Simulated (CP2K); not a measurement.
# Run report: SnO, single-point calculation

System: SnO (F-43m, 2 atoms in the cell).
Method: with the settings of its input (CP2K 2026.2).

The structure was built on a prototype by a generator. The geometry comes from this level: r2SCAN. It belongs to a series of runs on one base structure; here: EPS_SCF = 1e-4.

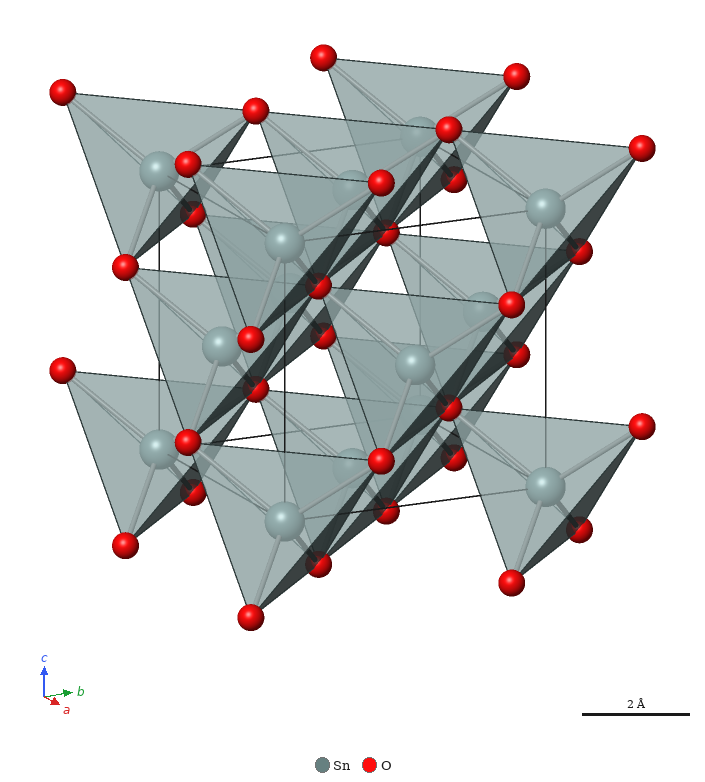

**Figure 1.** The structure as given in the input (polyhedral view of the cell 4 times as large as that of the calculation, set on its symmetry axes, seen at an oblique angle; polyhedra are completed across the faces of the cell).

Input
```
&GLOBAL
 PROJECT run
 RUN_TYPE ENERGY_FORCE
 PRINT_LEVEL LOW
&END GLOBAL
&FORCE_EVAL
 METHOD QS
 STRESS_TENSOR ANALYTICAL
 &DFT
  BASIS_SET_FILE_NAME BASIS_MOLOPT
  POTENTIAL_FILE_NAME GTH_POTENTIALS
  &QS
   EXTRAPOLATION USE_GUESS
  &END QS
  &MGRID
   CUTOFF 500
   REL_CUTOFF 50
  &END MGRID
  &XC
   &XC_FUNCTIONAL PBE
   &END XC_FUNCTIONAL
  &END XC
  &KPOINTS
   SCHEME MONKHORST-PACK 5 5 5
   SYMMETRY F
   FULL_GRID F
  &END KPOINTS
  &SCF
   ADDED_MOS 8
   EPS_SCF 1e-4
   MAX_SCF 80
   &DIAGONALIZATION
   &END DIAGONALIZATION
   &MIXING
    METHOD BROYDEN_MIXING
    ALPHA 0.3
   &END MIXING
   &SMEAR
    METHOD FERMI_DIRAC
    ELECTRONIC_TEMPERATURE [K] 232
   &END SMEAR
   &PRINT
    &ITERATION_INFO
    &END ITERATION_INFO
   &END PRINT
  &END SCF
  &PRINT
   &BAND_STRUCTURE
    FILE_NAME bands.bs
    ADDED_MOS 6
    &KPOINT_SET
     UNITS B_VECTOR
     SPECIAL_POINT 0.00000000 0.00000000 0.00000000
     NPOINTS 0
    &END KPOINT_SET
    &KPOINT_SET
     UNITS B_VECTOR
     SPECIAL_POINT -0.50000000 -0.50000000 0.00000000
     NPOINTS 0
    &END KPOINT_SET
    &KPOINT_SET
     UNITS B_VECTOR
     SPECIAL_POINT -0.37500000 -0.37500000 0.25000000
     NPOINTS 0
    &END KPOINT_SET
    &KPOINT_SET
     UNITS B_VECTOR
     SPECIAL_POINT -0.37500000 0.00000000 0.37500000
     NPOINTS 0
    &END KPOINT_SET
    &KPOINT_SET
     UNITS B_VECTOR
     SPECIAL_POINT 0.00000000 0.00000000 0.50000000
     NPOINTS 0
    &END KPOINT_SET
    &KPOINT_SET
     UNITS B_VECTOR
     SPECIAL_POINT -0.50000000 -0.25000000 0.25000000
     NPOINTS 0
    &END KPOINT_SET
    &KPOINT_SET
     UNITS B_VECTOR
     SPECIAL_POINT -0.50000000 -0.40000000 0.10000000
     NPOINTS 0
    &END KPOINT_SET
   &END BAND_STRUCTURE
  &END PRINT
 &END DFT
 &SUBSYS
  &CELL
   A 3.82999398 0.00000000 0.00000000
   B 1.91499699 3.31687208 0.00000000
   C 1.91499699 1.10562403 3.12717699
  &END CELL
  &COORD
   SCALED
   Sn 0.00000000 -0.00000000 -0.00000000
   O 0.25000000 0.25000000 0.25000000
  &END COORD
  &KIND Sn
   BASIS_SET DZVP-MOLOPT-SR-GTH
   POTENTIAL GTH-PBE
  &END KIND
  &KIND O
   BASIS_SET DZVP-MOLOPT-SR-GTH
   POTENTIAL GTH-PBE
  &END KIND
 &END SUBSYS
 &PRINT
  &STRESS_TENSOR
  &END STRESS_TENSOR
  &FORCES
  &END FORCES
 &END PRINT
&END FORCE_EVAL
```

Machine: 2 threads of Arm Neoverse V2, 24 GiB of memory available, shared host.

Launch command:
```bash
cp2k.psmp -i run.inp
```

Output
```
if47qb

 CP2K| version string:                                       CP2K version 2026.2
 CP2K|            -lib tblite libvori libbqb
 CP2K| Input file name                                                   run.inp

 GLOBAL| Force Environment number                                              1
 GLOBAL| Cholesky decomposition library                                ScaLAPACK
 GLOBAL| Direct generalized diagonalization requested                          F
 GLOBAL| Matrix multiplication library                                 ScaLAPACK

 GENERATE|  Preliminary Number of Bonds generated:                             0
 GENERATE|  Achieved consistency in connectivity generation.

 *******************************************************************************
 *******************************************************************************
 **                                                                           **
 **     #####                         ##              ##                      **
 **    ##   ##            ##          ##              ##                      **
 **   ##     ##                       ##            ######                    **
 **   ##     ##  ##   ##  ##   #####  ##  ##   ####   ##    #####    #####    **
 **   ##     ##  ##   ##  ##  ##      ## ##   ##      ##   ##   ##  ##   ##   **
 **   ##  ## ##  ##   ##  ##  ##      ####     ###    ##   ######   ######    **
 **    ##  ###   ##   ##  ##  ##      ## ##      ##   ##   ##       ##        **
 **     #######   #####   ##   #####  ##  ##  ####    ##    #####   ##        **
 **           ##                                                    ##        **
 **                                                                           **
 **                                                ... make the atoms dance   **
 **                                                                           **
 **                      J. Chem. Phys. 152, 194103 (2020)                    **
 **                                                                           **
 *******************************************************************************

 TOTAL NUMBERS AND MAXIMUM NUMBERS

  Total number of            - Atomic kinds:                                   2
                             - Atoms:                                          2
                             - Shell sets:                                     2
                             - Shells:                                        10
                             - Primitive Cartesian functions:                 10
                             - Cartesian basis functions:                     28
                             - Spherical basis functions:                     26

  Maximum angular momentum of- Orbital basis functions:                        2
                             - Local part of the GTH pseudopotential:          2
                             - Non-local part of the GTH pseudopotential:      4

 SCF PARAMETERS         Density guess:                                    ATOMIC
                        --------------------------------------------------------
                        max_scf:                                              80
                        max_scf_history:                                       0
                        max_diis:                                              4
                        --------------------------------------------------------
                        eps_scf:                                        1.00E-04
                        eps_scf_history:                                0.00E+00
                        eps_diis:                                       1.00E-01
                        eps_eigval:                                     1.00E-05
                        --------------------------------------------------------
                        level_shift [a.u.]:                             0.000000
                        added MOs                                         8    0
                        --------------------------------------------------------
                        Mixing method:                            BROYDEN_MIXING
                                                charge density mixing in g-space
                        --------------------------------------------------------
                        Smear method:                                FERMI_DIRAC
                        Electronic temperature [K]:                        232.0
                        Electronic temperature [a.u.]:                  7.35E-04
                        Accuracy threshold:                             1.00E-10
                        --------------------------------------------------------
                        No outer SCF

 Extrapolation method: initial_guess

 Number of electrons:                                                         10
 Number of occupied orbitals:                                                  5
 Number of molecular orbitals:                                                13

 Number of orbital functions:                                                 26
 Number of independent orbital functions:                                     26

 SCF WAVEFUNCTION OPTIMIZATION

  ------------------------------------------------------------------------------
     1 NoMix/Diag. 0.30E+00    0.4     0.46620317       -19.4783405537 -1.95E+01
     2 Broy./Diag. 0.30E+00    0.5     0.43670146       -17.5325131905  1.95E+00
     3 Broy./Diag. 0.30E+00    0.5     0.01641174       -19.8417705611 -2.31E+00
     4 Broy./Diag. 0.30E+00    0.5     0.01455074       -19.4981357939  3.44E-01
     5 Broy./Diag. 0.30E+00    0.5     0.01188118       -19.5479008418 -4.98E-02
     6 Broy./Diag. 0.30E+00    0.5     0.00562956       -19.4863237307  6.16E-02
     7 Broy./Diag. 0.30E+00    0.5     0.00221560       -19.5179138391 -3.16E-02
     8 Broy./Diag. 0.30E+00    0.5     0.00001283       -19.5059888694  1.19E-02

  *** SCF run converged in     8 steps ***

  Electronic density on regular grids:         -9.9999999991        0.0000000009
  Core density on regular grids:                9.9999999981       -0.0000000019
  Total charge density on r-space grids:       -0.0000000010
  Total charge density g-space grids:          -0.0000000010

  Overlap energy of the core charge distribution:               0.00000000023964
  Self energy of the core charge distribution:                -48.98656520855599
  Core Hamiltonian energy:                                     13.30939525651683
  Hartree energy:                                              20.67799702366541
  Exchange-correlation energy:                                 -4.50681593776565
  Electronic entropic energy:                                  -0.00000000348000
  Fermi energy:                                                 0.16798575803122

  Total energy:                                               -19.50598886937984
  Total energy (extrapolated to T->0):                        -19.50598886763985

 KPOINTS| Band Structure Calculation
 KPOINTS| Number of k-point sets                                               7
 KPOINTS| Number of added MOs/bands                                            6
 KPOINTS| Number of k-points in set    1                                       1
 KPOINTS| In units of b-vector [2pi/Bohr]
 KPOINTS| Special point     1 not specifi     0.000000     0.000000     0.000000
 KPOINTS| Time for k-point line                                            0.002
 KPOINTS| Number of k-points in set    2                                       1
 KPOINTS| In units of b-vector [2pi/Bohr]
 KPOINTS| Special point     1 not specifi    -0.500000    -0.500000     0.000000
 KPOINTS| Time for k-point line                                            0.002
 KPOINTS| Number of k-points in set    3                                       1
 KPOINTS| In units of b-vector [2pi/Bohr]
 KPOINTS| Special point     1 not specifi    -0.375000    -0.375000     0.250000
 KPOINTS| Time for k-point line                                            0.002
 KPOINTS| Number of k-points in set    4                                       1
 KPOINTS| In units of b-vector [2pi/Bohr]
 KPOINTS| Special point     1 not specifi    -0.375000     0.000000     0.375000
 KPOINTS| Time for k-point line                                            0.002
 KPOINTS| Number of k-points in set    5                                       1
 KPOINTS| In units of b-vector [2pi/Bohr]
 KPOINTS| Special point     1 not specifi     0.000000     0.000000     0.500000
 KPOINTS| Time for k-point line                                            0.002
 KPOINTS| Number of k-points in set    6                                       1
 KPOINTS| In units of b-vector [2pi/Bohr]
 KPOINTS| Special point     1 not specifi    -0.500000    -0.250000     0.250000
 KPOINTS| Time for k-point line                                            0.002
 KPOINTS| Number of k-points in set    7                                       1
 KPOINTS| In units of b-vector [2pi/Bohr]
 KPOINTS| Special point     1 not specifi    -0.500000    -0.400000     0.100000
 KPOINTS| Time for k-point line                                            0.002

 ENERGY| Total FORCE_EVAL ( QS ) energy [hartree]            -19.506219271204223

 FORCES| Atomic forces [hartree/bohr]
 FORCES|   Atom     x               y               z               |f|
 FORCES|      1 -1.44876989E-07 -1.58109442E-07 -1.49951665E-07   2.61674300E-07
 FORCES|      2  3.84369881E-07  2.96389071E-07  2.47749860E-07   5.44946493E-07
 FORCES| Sum     2.39492893E-07  1.38279629E-07  9.77981949E-08
 FORCES| Total atomic force                                       2.93330169E-07

 STRESS| Analytical stress tensor [bar]
 STRESS|                        x                   y                   z
 STRESS|      x        4.40348771682E+04   1.44600886167E+01   1.02248258741E+01
 STRESS|      y        1.44600886167E+01   4.40181709442E+04   5.67170646197E+00
 STRESS|      z        1.02248258741E+01   5.67170646197E+00   4.40138841870E+04
 STRESS| 1/3 Trace                                             4.40223107665E+04
 STRESS| Determinant                                           8.53136260130E+13

 STRESS| Eigenvectors and eigenvalues of the analytical stress tensor [bar]
 STRESS|                        1                   2                   3
 STRESS| Eigenvalues   4.40096214713E+04   4.40099986262E+04   4.40473122019E+04
 STRESS|      x          -0.548437798587     -0.171561561204      0.818402475435
 STRESS|      y           0.467798019248      0.748288587634      0.470350085367
 STRESS|      z           0.693095227417     -0.640804822340      0.330133587199
```

Key numbers

- outcome: converged
- space group (tolerance 0.01 Å): F-43m (216)
- electrons treated: 10
- free energy: −530.7913 eV
- band gap: none (metallic)
- pressure: 4.40 GPa
- largest force (length of the vector): under 0.001 eV/Å
- wall time: 5.9 s (CPU time 11 s)
- peak memory: 0.25 GiB

Notes

Settings chosen away from the usual ones: EPS_SCF = 1e-4.
